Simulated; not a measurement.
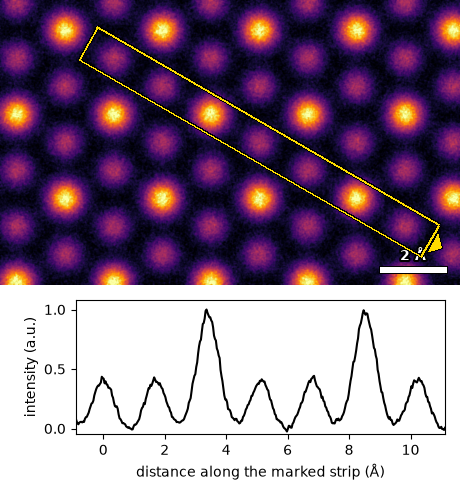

Integrated-DPC-like image of Ta (P6_3/mmc, No. 194) along [001]. Simulated as the projected potential of neutral atoms (B = 0.5 Å²) blurred by a 0.69 Å probe, the thin-sample limit of integrated differential phase contrast. Shot noise was added. Model: a calculation's starting geometry; the starting structure was generated, so it need not be a known form of this composition.

```cif
data_structure
_symmetry_space_group_name_H-M 'P6_3/mmc'
_symmetry_Int_Tables_number 194
_cell_length_a 2.9540
_cell_length_b 2.9540
_cell_length_c 10.0746
_cell_angle_alpha 90.000
_cell_angle_beta 90.000
_cell_angle_gamma 120.000
_cell_volume 76.14
loop_
_atom_site_label
_atom_site_type_symbol
_atom_site_symmetry_multiplicity
_atom_site_Wyckoff_symbol
_atom_site_fract_x
_atom_site_fract_y
_atom_site_fract_z
_atom_site_occupancy
Ta1 Ta 2 a 0.00000 0.00000 0.00000 1
Ta2 Ta 2 c 0.33333 0.66667 0.25000 1
```

The curve is the intensity along the marked strip, in the direction of its arrowhead, with zero distance at the first column. Brightness is counted from the darkest point of the image.

**Assign the peaks of the line profile.**

```json
{"position (Å)": "0.0", "atoms per repeat along the beam": "1 Ta", "height (% of the highest)": "45"}
{"position (Å)": "1.7", "atoms per repeat along the beam": "1 Ta", "height (% of the highest)": "45"}
{"position (Å)": "3.4", "atoms per repeat along the beam": "2 Ta", "height (% of the highest)": "100"}
{"position (Å)": "5.1", "atoms per repeat along the beam": "1 Ta", "height (% of the highest)": "45"}
{"position (Å)": "6.8", "atoms per repeat along the beam": "1 Ta", "height (% of the highest)": "45"}
{"position (Å)": "8.5", "atoms per repeat along the beam": "2 Ta", "height (% of the highest)": "100"}
{"position (Å)": "10.2", "atoms per repeat along the beam": "1 Ta", "height (% of the highest)": "45"}
```

Time and hardware: the calculation behind this (4 atoms in its input) took 4 s on 2 threads (processor not recorded). The program was a development build.
